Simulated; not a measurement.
**Wannier-function calculation, with input and output: BN**

The run: Wannier-function calculation of BN (slab, 2 atoms in the cell). Method and program: maximally localised Wannier functions of PBE bands, plane waves, PAW, no spin polarisation.

The geometry comes from this level: r2SCAN. It belongs to a series of runs on one base structure; here: anion s p. Figures and captions count atoms from 1; the log counts them from 0 in places.

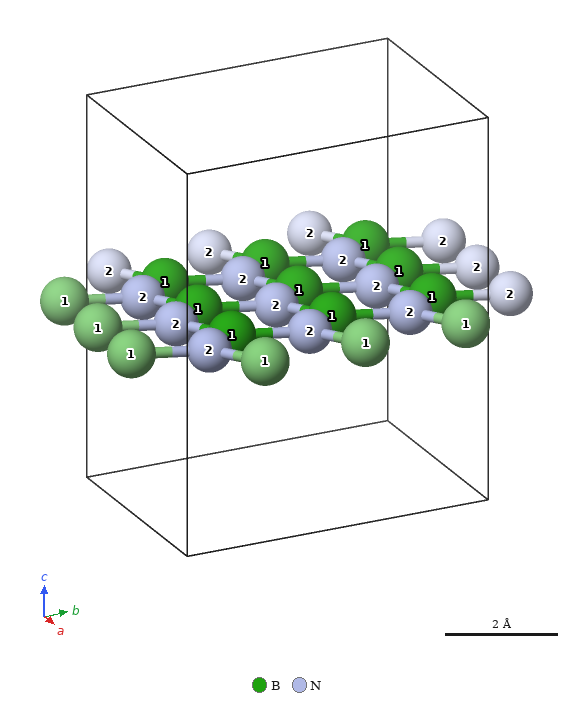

Figure 1. The structure (ball-and-stick view of the 3 × 3 repeat of the cell, with the vacuum cut short, seen slightly off an axis; neighbours outside the cell are drawn fainter; atoms are numbered from 1 in the order of the input).

## Results in brief

| quantity | value |
| --- | --- |
| outcome | converged |
| electrons treated | 8 |
| free energy | −542.4246 eV |
| total spread of the Wannier functions | 3.015 Å² |
| Fermi energy | −5.801 eV |
| gap on the k-point mesh | 4.68 eV |
| hardware | 4 threads of Intel Xeon @ 2.50GHz (Skylake/Cascade Lake), 96 GiB of memory available, shared host |
| wall time | 1.8 s (CPU time 5.4 s) |
| peak memory | 0.41 GiB |

The program warns: the exchange-correlation potential is rough where the density is thin.

## Input file
```yaml
crystal:
  lattice:
    - [2.5000678771, 0.0, 0.0]
    - [-1.2500339386, 2.1651222928, 0.0]
    - [0.0, 0.0, 24.6]
  atoms:
    - { symbol: B, position: [0.3333333333, 0.6666666667, 0.3333333333] }
    - { symbol: "N", position: [0.6666666667, 0.3333333333, 0.3333333333] }
  periodic: [true, true, false]
kpoints:
  mp_grid: { grid: [9, 9, 1] }
  band_path:
    path:
      - [0, 0, 0]
      - [0.5, 0, 0]
      - [0.3333333333333, 0.3333333333333, 0]
      - [0, 0, 0]
    npoints: 10
hamiltonian:
  xc: pbe
scf:
  occupations: { method: fixed }
  n_extra_bands: 6
output:
  forces: false
  stress: false
  eigenvalues: true
  wannier:
    kmesh: [6, 6, 1]
    projections: [{ species: "N", l: s, shell: 2 }, { species: "N", l: p, shell: 2 }]
    minimise: true
    write_hr: true
    conv_tol: 1.0e-08
    max_iter: 3000
  write_density: true
  write_potential: true
  elf: true
  volumetric_format: npy
```

## File wannier.win
```
! dft wannier90 interface
! projections by site (counted from 0) and shell: 1 2S, 1 2P
! states of the run's bands (counted from 1): 1-4
! their least projectability: 0.8736
num_bands = 4
num_wann  = 4
num_iter  = 2000
conv_tol = 1e-8
conv_window = 5
guiding_centres = true
write_hr = true

begin unit_cell_cart
Ang
       2.5000678771265394   2.8867552533769554e-11                      0.0
      -1.2500339385882697        2.165122292762582                      0.0
                      0.0                      0.0                     24.6
end unit_cell_cart

begin atoms_frac
B        0.33333333333333326       0.6666666666666666       0.3333333333333333
N         0.6666666666666666       0.3333333333333333       0.3333333333333333
end atoms_frac

mp_grid = 6 6 1
```

Run as:
```bash
dft run input.yaml --threads 4 --pin off --max-ram 5529MiB --backend cpu --events-out ev --progress --plain --runs-dir out
```

## Log
```
scf.n_extra_bands = 6 over 4 filled bands (N_el = 8.0): the run solves 10 bands
Engine: dft, x86_64-unknown-linux-gnu
Pseudopotentials: kind: paw
Pseudopotential: B, paw, valence charge 3, recommended cutoff 420 eV (normal), B.paw
Pseudopotential: N, paw, valence charge 5, recommended cutoff 420 eV (normal), N.paw
Functional definition: PBE
  parameter kappa = 0.804
  parameter beta = 0.06672455060314922
  exchange = pbe_x(kappa = kappa, mu = beta*pi^2/3)
  correlation = pbe_c(beta = beta)
Crystal: 2 atoms, lattice volume = 133.159 Å³
Basis set: ecut = 420 eV, 2585 PW (Γ)
Bands: 10, of which v1, the nominal top of the filled ones, is band 4 counted from 1 (3 counted from 0)
Symmetry: 12 space group operations
Space group: P-6m2 (ITA 187), of the structure as read, at distance tolerance 5.1e-5 Å
k-points: 12 of 81 (time reversal used)
Non-local potential: B, projectors of the file, l = 0: 2, l = 1: 2, l = 2: 1
Non-local potential: N, projectors of the file, l = 0: 2, l = 1: 2, l = 2: 1
PAW form: soft (Blöchl's): semilocal exchange-correlation on the pseudo side does not see the compensation charge
PAW one-centre angular grid: B, 110 points (default); XC on 64 Gauss nodes
PAW one-centre angular grid: N, 110 points (default); XC on 64 Gauss nodes
Initial density: superposition of atomic densities (neutral atoms: chi_scale 0, normalization atom), corrected by the library's trained network
Initial wavefunctions: pseudopotential atomic-orbital guess
Functional: x = pbe(κ = 0.804, μ = 0.2195149727645171), c = pbe(β = 0.06672455060314922)
SCF iter   1: F=—  HF=-542.423289 eV  |F-HF|=—  |Δ(HF+E_count)|=         —  Δρ=1.56e-3  dr2=1.46e-3  ethr=1.77e-3  ⟨swp⟩=6.3  Hψ=764  notcnv=0  defer=48
preconditioner: auto → none  [insulator: Δε(μ)=4.558 eV  Ē_g=16.565 eV  n_scr=12 (ndim 8)  ℏωp=9.1 eV  f_vac=0.822  ε∞_Penn≈1.3]
SCF iter   2: F=—  HF=-542.424307 eV  |F-HF|=—  |Δ(HF+E_count)|=   1.02e-3  Δρ=7.13e-4  dr2=3.21e-4  ethr=1.83e-5  ⟨swp⟩=4.3  Hψ=337  notcnv=0  defer=48
SCF iter   3: F=—  HF=-542.424595 eV  |F-HF|=—  |Δ(HF+E_count)|=   2.88e-4  Δρ=3.24e-4  dr2=9.37e-5  ethr=4.02e-6  ⟨swp⟩=3.4  Hψ=193  notcnv=0  defer=48
SCF iter   4: F=—  HF=-542.424608 eV  |F-HF|=—  |Δ(HF+E_count)|=   1.33e-5  Δρ=2.79e-5  dr2=8.22e-7  ethr=1.17e-6  ⟨swp⟩=3.3  Hψ=217  notcnv=0  defer=48
SCF iter   5: F=—  HF=-542.424609 eV  |F-HF|=—  |Δ(HF+E_count)|=   6.07e-7  Δρ=1.19e-5  dr2=1.38e-7  ethr=1.03e-8  ⟨swp⟩=2.8  Hψ=186  notcnv=0  defer=48
iter 6 met the thresholds in force, and the SCF goes on: an eigenvalue changes by 12.33 meV, over its tolerance of 10.00 meV (output.eigenvalues, Limitations)
SCF iter   6: F=-542.424609 eV  HF=-542.424609 eV  |F-HF|=2.07e-8  |Δ(HF+E_count)|=   2.40e-7  Δρ=3.23e-6  dr2=8.37e-9  ethr=1.25e-9  ⟨swp⟩=12.7  Hψ=974  notcnv=0
SCF iter   7: F=-542.424609 eV  HF=-542.424609 eV  |F-HF|=8.82e-11  |Δ(HF+E_count)|=   2.35e-8  Δρ=3.64e-7  dr2=6.89e-11  ethr=1.05e-10  ⟨swp⟩=5.5  Hψ=702  notcnv=0
SCF 1 converged in 7 iterations: F = -542.424609 eV  dr2 = 6.89e-11
  greatest PAW one-centre occupation: 0.798 electrons in one spin orbital (limit 2), on the N atom at site 1 (counted from 0), in its partial waves of l = 0
NSCF: frozen V_eff on 31 k-points
NSCF: frozen V_eff on 10 k-points
the Wannier pass solved 10 of the 36 points of its mesh, and has the states at the others by symmetry: states obtained by the crystal's operations at points that were solved too leave a residual of 1.45e-13 eV (read by the count's bands and the next), within 8.33e-6 eV
WARN: The output density's exchange-correlation potential varies sharply where the density is thin. Do not read a vacuum level from v_tot or v_xc, or from such a field of the output density. On a cell that repeats whose density bears no net charge and no dipole along the vacuum's axis use v_es (v_loc + v_h of the components); under efield.dipole_correction with no amplitude use v_es + v_field, which holds any external_charges[].barrier, or the levels of the report's work_function block, which leave it out; under a non-zero efield.amplitude the vacuum is tilted and has no level; on a cell that repeats and bears such a dipole with no correction it is tilted too, and efield.dipole_correction with no amplitude gives each side of its ramp a level where efield: is served; in a cell that repeats whose density bears a net charge (total_charge, or a fill off its count) it is curved and has none; of a slab under crystal.periodic whose density bears no net charge use v_es, which has a level on each side, short of where the two are joined; of another it falls or rises all the way out and has none; of a slab beside external_charges read slab_vacuum_level instead, which it has where they leave it neutral. The grid or the basis barely resolves most such structure, and the values can differ between equally converged runs; as a rule a tighter scf.convergence.dr2_threshold does not remove it. Where the density itself ripples (under the LDA too) a higher basis.ecutwfc lessens it. The files hold the spikes' plane waves up to the density's cutoff. Files: v_tot_of_output_density and the like, and their columns of v_z.tsv (output.write_potential); v_xc_of_output_density and the like, and their columns of v_comp_z.tsv (output.write_potential_components). Measured: with its Gaussian average of σ = 0.25 Å subtracted twice, the exchange-correlation potential is over 0.1 eV at 502 of the grid points where the equally averaged density (valence and model cores) is under 1e-3 e/Å³, and 0.522 eV at the most among them, at an averaged density of 4.1e-4 e/Å³. The input density's (outcome.potential() and, of a run that writes arrays, v_tot and v_xc) is over 0.1 eV, so measured, at 502 points of its own thin density, 0.522 eV at the most. See output.write_potential in the manual, Limitations
SCF converged after 7 iterations
an eigenvalue changed by more than its tolerance at an iteration that met the thresholds in force, so the SCF went on 1 time: the last check found none over its tolerance
Free energy (F): -542.424609 eV
Harris-Foulkes:  -542.424609 eV  (|F-HF|=8.82e-11)
Internal energy: -542.424609 eV  (E = F + TS)
E sigma→0 (E₀):  -542.424609 eV
Fermi energy:    -5.800697 eV
--- Per-component energies (eV) ---
  E_band       = -103.590948
  E_kinetic    = 183.482408
  E_local      = -6249.065611  (includes V_loc(G=0)·N_el)
  E_nonlocal   = 57.862933
  E_hartree    = 3020.665064
  E_xc         = -92.173330
  E_vxc        = -114.332133  (∫ρ·V_xc dr)
  E_paw        = -206.842553  (= ΣΔE_a)
  E_vpaw       = -22.868840  (= ΣTr[D̂ρ^β])
  E_aug_tail   = 0.000099  (compensation charges beyond the density's cutoff)
  E_ewald      = 2743.646381
  E_smearing   = -0.000000  (= −TS)
  E_closure    = 0.000000  (closes the sum)
  Σ components = -542.424609   (vs F -542.424609, Δ=0.00e0)
--- Band table (eV; the first three rows and the last of 12) ---
  k-point 0: bands = ["-23.4975", "-11.0750", "-7.1356", "-7.1356", "-1.1193 (-1.1194°)", "-0.2336 (-0.2440°)", "0.4033", "0.6471", "1.6036", "2.0778"]
  k-point 1: bands = ["-23.2602", "-10.7551", "-8.0971", "-7.5784", "-0.7134 (-0.7135°)", "0.1455 (0.1363°)", "0.8007", "1.0320", "2.0026", "2.4466"]
  k-point 2: bands = ["-22.5733", "-10.2891", "-9.8239", "-8.5206", "0.4451 (0.4450°)", "1.2311 (1.2265°)", "1.9823", "2.1494", "3.1628", "3.3653"]
  k-point 11: bands = ["-19.8152", "-13.7414", "-12.9720", "-5.8007", "-1.0984", "6.5950", "7.6005", "8.8617 (8.8617°)", "9.3905", "10.1791"]
  ° read free of the cell's end (the report's vacuum.weakly_bound_levels)
Wannier search: line search 1 of at most 3000: gauge-dependent spread (as the search counts it) 1.2819564 Å², largest recent change 1.1e-1 Å² and fall left 9.9e-4 Å² against conv_tol 1.0e-8 Å², 0 stops escaped
```

## File rho_z.tsv
```
# z_ang	rho[e/angstrom^3]
# format = dft-planar-average/11
# lattice	2.500067877	0.000000000	0.000000000
# lattice	-1.250033939	2.165122293	0.000000000
# lattice	0.000000000	0.000000000	24.600000000
# sites	2
# site	5	-0.000000000	1.443414862	8.200000000
# site	7	1.250033939	0.721707431	8.200000000
0.000000	1.159460e-7
0.136667	-4.674444e-8
0.273333	3.651258e-8
0.410000	4.248499e-8
0.546667	-5.466381e-8
0.683333	1.343854e-7
0.820000	-1.376393e-7
0.956667	2.079300e-7
1.093333	-1.921599e-7
1.230000	2.447464e-7
1.366667	-2.012950e-7
1.503333	2.304905e-7
1.640000	-1.587164e-7
1.776667	1.676333e-7
1.913333	-6.251175e-8
2.050000	5.758486e-8
2.186667	6.349915e-8
2.323333	-6.778185e-8
2.460000	2.203283e-7
2.596667	-1.876709e-7
2.733333	3.374589e-7
2.870000	-2.581938e-7
3.006667	4.855056e-7
3.143333	-1.959018e-7
3.280000	5.449678e-7
3.416667	-8.534316e-9
3.553333	8.230646e-7
3.690000	7.445778e-7
3.826667	1.353211e-6
3.963333	1.994390e-6
4.100000	3.212683e-6
4.236667	6.009697e-6
4.373333	8.340517e-6
4.510000	1.409283e-5
4.646667	2.152470e-5
4.783333	3.767294e-5
4.920000	5.809284e-5
5.056667	9.310173e-5
5.193333	1.470368e-4
5.330000	2.414696e-4
5.466667	3.859815e-4
5.603333	6.110439e-4
5.740000	9.689019e-4
5.876667	1.553185e-3
6.013333	2.484454e-3
6.150000	3.935806e-3
6.286667	6.243034e-3
6.423333	9.959338e-3
6.560000	1.593722e-2
6.696667	2.540383e-2
6.833333	4.048422e-2
6.970000	6.460056e-2
7.106667	1.029044e-1
7.243333	1.625482e-1
7.380000	2.540502e-1
7.516667	3.904587e-1
7.653333	5.828925e-1
7.790000	8.223230e-1
7.926667	1.057357e0
8.063333	1.221753e0
8.200000	1.279185e0
8.336667	1.221753e0
8.473333	1.057357e0
8.610000	8.223230e-1
8.746667	5.828925e-1
8.883333	3.904587e-1
9.020000	2.540502e-1
9.156667	1.625482e-1
9.293333	1.029044e-1
9.430000	6.460056e-2
9.566667	4.048422e-2
9.703333	2.540383e-2
9.840000	1.593722e-2
9.976667	9.959338e-3
10.113333	6.243034e-3
10.250000	3.935806e-3
10.386667	2.484454e-3
10.523333	1.553185e-3
10.660000	9.689019e-4
10.796667	6.110439e-4
10.933333	3.859815e-4
11.070000	2.414696e-4
11.206667	1.470368e-4
11.343333	9.310173e-5
11.480000	5.809284e-5
11.616667	3.767294e-5
11.753333	2.152470e-5
11.890000	1.409283e-5
12.026667	8.340517e-6
12.163333	6.009697e-6
12.300000	3.212683e-6
12.436667	1.994390e-6
12.573333	1.353211e-6
12.710000	7.445778e-7
12.846667	8.230646e-7
12.983333	-8.534316e-9
13.120000	5.449678e-7
13.256667	-1.959018e-7
13.393333	4.855056e-7
13.530000	-2.581938e-7
13.666667	3.374589e-7
13.803333	-1.876709e-7
13.940000	2.203283e-7
14.076667	-6.778185e-8
14.213333	6.349915e-8
14.350000	5.758486e-8
14.486667	-6.251175e-8
14.623333	1.676333e-7
14.760000	-1.587164e-7
14.896667	2.304905e-7
15.033333	-2.012950e-7
15.170000	2.447464e-7
15.306667	-1.921599e-7
15.443333	2.079300e-7
15.580000	-1.376393e-7
15.716667	1.343854e-7
15.853333	-5.466381e-8
15.990000	4.248499e-8
16.126667	3.651258e-8
16.263333	-4.674444e-8
16.400000	1.159460e-7
16.536667	-1.153022e-7
16.673333	1.670860e-7
16.810000	-1.493809e-7
16.946667	1.813456e-7
17.083333	-1.448077e-7
17.220000	1.576020e-7
17.356667	-1.062054e-7
17.493333	1.038532e-7
17.630000	-4.327093e-8
17.766667	3.294197e-8
17.903333	2.934991e-8
18.040000	-3.846002e-8
18.176667	9.499093e-8
18.313333	-9.571264e-8
18.450000	1.396219e-7
18.586667	-1.261516e-7
18.723333	1.536514e-7
18.860000	-1.243586e-7
18.996667	1.358001e-7
19.133333	-9.236442e-8
19.270000	9.121563e-8
19.406667	-3.782982e-8
19.543333	2.850843e-8
19.680000	2.932952e-8
19.816667	-3.832268e-8
19.953333	8.892660e-8
20.090000	-8.840320e-8
20.226667	1.279855e-7
20.363333	-1.173270e-7
20.500000	1.472933e-7
20.636667	-1.173270e-7
20.773333	1.279855e-7
20.910000	-8.840320e-8
21.046667	8.892660e-8
21.183333	-3.832268e-8
21.320000	2.932952e-8
21.456667	2.850843e-8
21.593333	-3.782982e-8
21.730000	9.121563e-8
21.866667	-9.236442e-8
22.003333	1.358001e-7
22.140000	-1.243586e-7
22.276667	1.536514e-7
22.413333	-1.261516e-7
22.550000	1.396219e-7
22.686667	-9.571264e-8
22.823333	9.499093e-8
22.960000	-3.846002e-8
23.096667	2.934990e-8
23.233333	3.294197e-8
23.370000	-4.327094e-8
23.506667	1.038532e-7
23.643333	-1.062054e-7
23.780000	1.576020e-7
23.916667	-1.448077e-7
24.053333	1.813456e-7
24.190000	-1.493809e-7
24.326667	1.670860e-7
24.463333	-1.153022e-7
```

## File wannier.spreads.toml
```
omega_i_ang2 = 2.4895563660930264
omega_d_ang2 = 0.028296066163030577
omega_od_ang2 = 0.49706714555839915
omega_total_ang2 = 3.014919577814456
least_projectability = 0.8735625272713045
b_vectors_match_mmn = true
n_iter = 29
converged = true
rejected_fitted_steps = 0

[[wannier]]
r = [1.2500339811903896, 0.20189782294236094, 8.128066680958451]
spread = 0.5999185114924046

[[wannier]]
r = [1.7002022834316783, 0.9816121862026307, 8.12806661185356]
spread = 0.5999185177192885

[[wannier]]
r = [0.7998657564141949, 0.9816121368620693, 8.12806609290619]
spread = 0.5999187506982508

[[wannier]]
r = [1.2500337266164159, 0.7217075804125413, 8.418181773365475]
spread = 1.2151637979044239

[[curvature_check]]
after_line_search = 13
omega_tilde_before_ang2 = 0.872242734484577
krylov_steps = 27
lowest_ritz_value_ang2 = -1.3599285900545377
residual_ang2 = 9.348167705442271e-18
settled = true
first_negative_step = 3
curvature_along_ang2 = -0.7248944737577412
angle_rad = 0.7988564744076881
omega_tilde_after_ang2 = 0.6994697384112941
outcome = "escaped"

[[curvature_check]]
after_line_search = 29
omega_tilde_before_ang2 = 0.5253632117214297
krylov_steps = 21
lowest_ritz_value_ang2 = 0.25234963955498857
residual_ang2 = 3.0708454953842857e-9
settled = true
outcome = "no-negative-curvature"
```

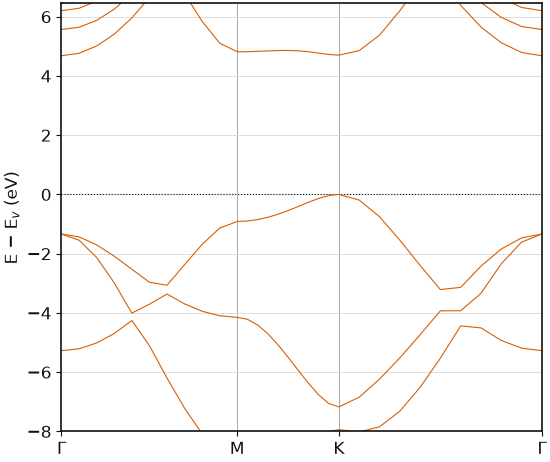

Figure 2. Band structure along Γ–M–K–Γ, with energies from the valence-band top. There is a gap of 4.68 eV on this path.

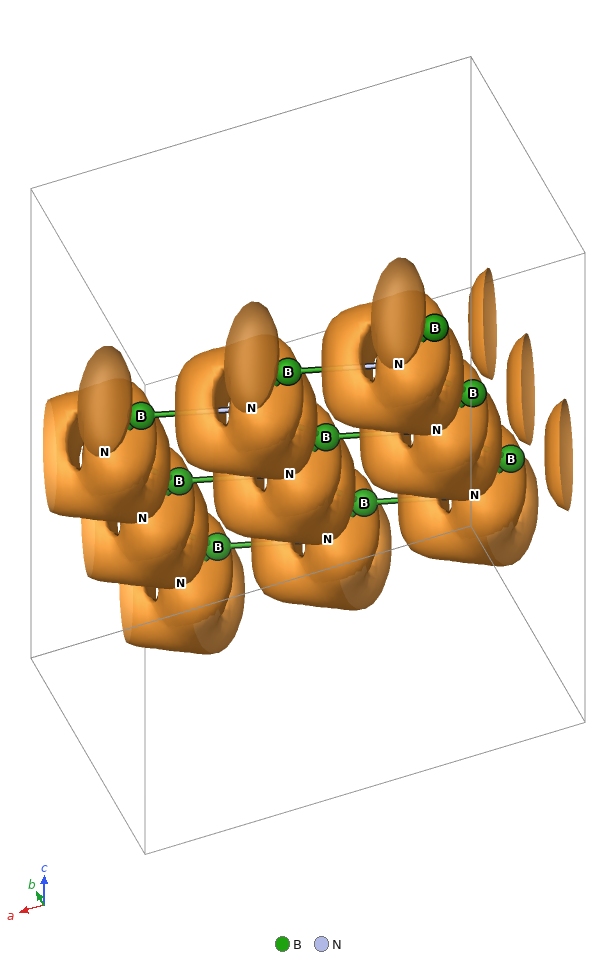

Figure 3. Isosurface of the ELF at 0.75 (orange), seen at an oblique angle. Core shells and regions of very low density are left out. Sticks mark near contacts. Counts are for one cell; the picture repeats the cell along the surface.  Values along some short contacts: B–N (1.44 Å): the ELF peaks at about 0.95 between the atoms, which marks a shared but strongly polarised pair. In a PAW calculation such maps are meaningful between the atoms, not at the nuclei.

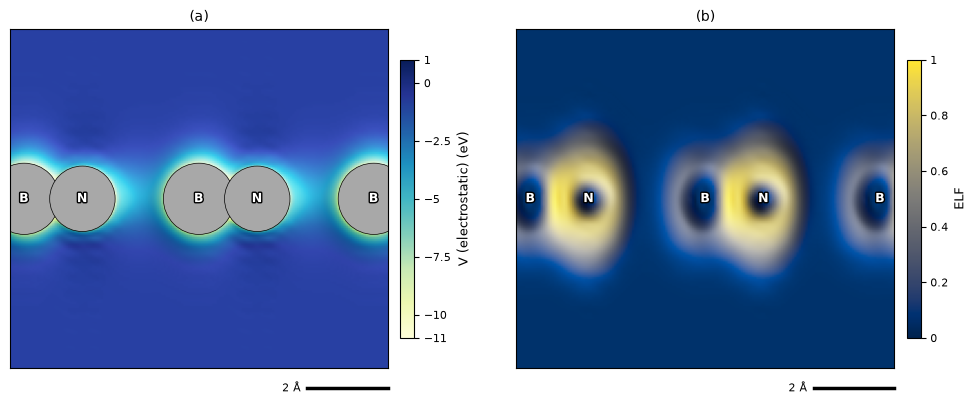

Figure 4. (a) electrostatic potential (local pseudopotential plus Hartree) felt by an electron; (b) electron localisation function on the (110) plane of the calculation cell, a cut from vacuum to vacuum. Grey discs, where drawn, cover atomic cores. The section cuts through B and N sites.
